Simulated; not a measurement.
System: ZnCdSe2 (ordered alloy on zincblende lattice), space group R3m (No. 160), 4 atoms in the primitive cell, relaxed with r2SCAN; a = 4.159 Å, c = 20.590 Å (hexagonal axes). Starting point: PBE, built-in PAW set, no spin polarisation, no spin-orbit coupling, 4×4×4 k mesh, 420 eV cutoff, fixed occupations. Many-body step: G0W0 with empty bands 306, screening cutoff 120 eV and frequency treatment contour deformation.

In PBE the smallest gap over these k points is 0.68 eV, with direct gaps of 0.68 eV at Γ, 2.27 eV at Z and 3.03 eV at F.

Q: What does G0W0 give?

A: Over the k points that were corrected, the smallest gap goes from 0.68 eV in PBE (direct at Γ) to 1.43 eV in G0W0 (direct at Γ), a change of +0.75 eV (+109 %). Counted from the valence top, the lowest empty level moves by +0.75 eV at Γ, +0.82 eV at Z and +0.77 eV at F; over the 7 points that were corrected the shifts run from +0.74 to +0.82 eV: a spread of 0.08 eV on a mean of 0.78 eV, so one scissor shift describes this level well. The quasiparticle weight (renormalisation factor) lies between 0.72 and 0.76 for the top filled and first empty levels.

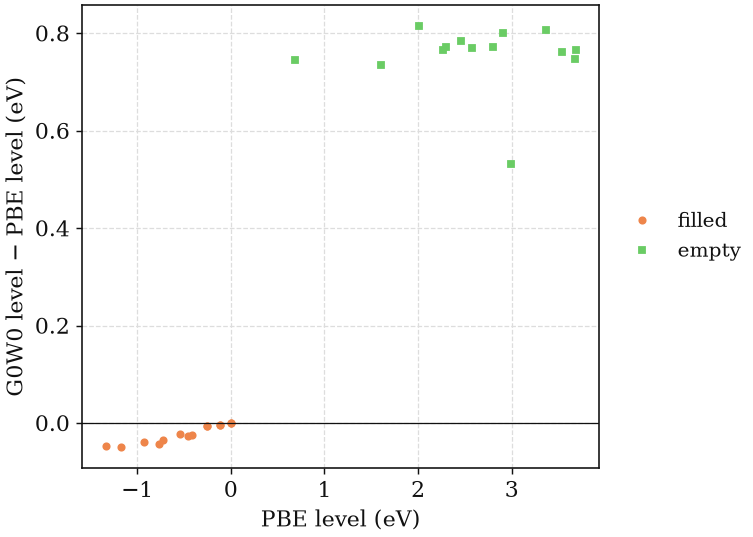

Change of each level from PBE to G0W0 against its PBE energy, both sets counted from their own valence top.

```csv
k point,PBE direct gap (eV),G0W0 direct gap (eV)
Γ,0.68,1.43
Z,2.27,3.09
F,3.03,3.84
```

The k mesh is coarse (spacing up to 0.44 Å⁻¹), so the values aren't converged. The filled d shell of Cd and Zn makes such GW gaps lie low. The GW screening of so narrow a gap isn't settled on this k mesh. Spin-orbit coupling is left out, which matters for Se. The cell was built by a generator and needn't be a form met in nature. Bands, cutoffs and mesh are finite, so these values aren't at the basis limit.

Timing: the run behind this (4 atoms in its input) took 21 min on 2 threads (processor not recorded). The command was `dft run input.yaml --threads 2 --pin off --max-ram 2211MiB --backend cpu --events-out ev --progress --plain --runs-dir out`. The program was a development build.
